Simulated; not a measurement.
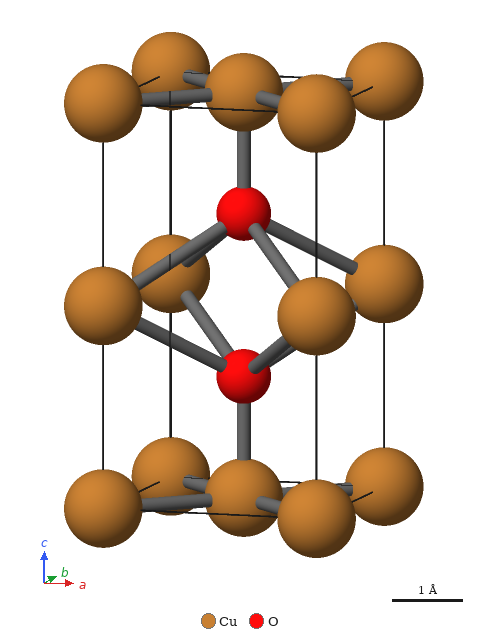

The crystal in a ball-and-stick representation, seen slightly off an axis. Thin lines show the conventional unit cell, with boundary atoms drawn in all their periodic places. Cell: a = 3.21 Å, b = 3.21 Å, c = 5.88 Å, α = 90.00°, β = 90.00°, γ = 90.00°.

It goes back to a random cell made by a generator, so it need not be a real form of the compound. Earlier steps of the study may have refined or changed the cell and positions. The program was used for an electronic-structure calculation on it.

> Summary of the structure:

Formula: Cu3O2. The atoms follow space group P4/mmm (No. 123); the Bravais lattice is primitive tetragonal. Cell content 3 Cu, 2 O; Z = 1. Taking every contact within bonding distance, one finds Cu 4 to 8 (mean 6.0) and O 5.

Computed with DFT PBE, scalar-relativistic, plane waves, PAW. Settings: cutoff 420 eV, a 12×12×6 sampling of the Brillouin zone, Gaussian smearing of 0.1 eV, no spin polarisation.

> What does the calculation say: metal or gapped?

No gap: in this calculation bands cross the Fermi level.

> How charged are the atoms, by the Bader scheme?

Cu +0.32 to +0.88 e; O -0.88 e.

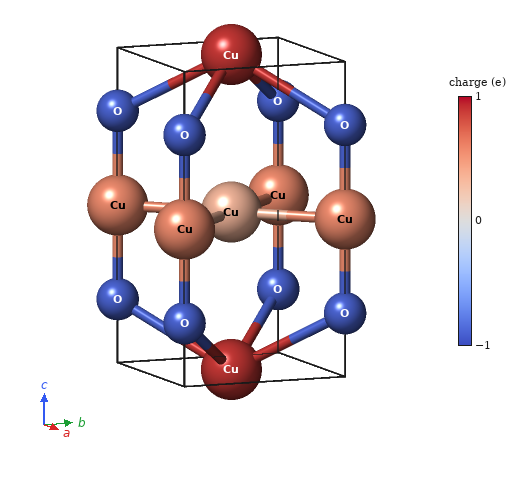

The atoms coloured by those charges. The run's cell of 5 atoms is drawn, so axes and origin can differ from the first picture.

> Is the structure in equilibrium?

Yes. All forces vanish to within 0.01 eV/Å. The pressure is 0.0 GPa, close to zero.

Time and hardware: the PBE single point behind this (5 atoms in its input) took 78 s of wall time on one thread of Arm Neoverse V2, with a peak memory of 0.55 GiB. Launch command: `dft run input.yaml --threads 1 --pin off --max-ram 2560MiB --backend cpu --events-out ev --progress --plain --runs-dir out`. The host was shared, so the time is rough. The program was a development build.
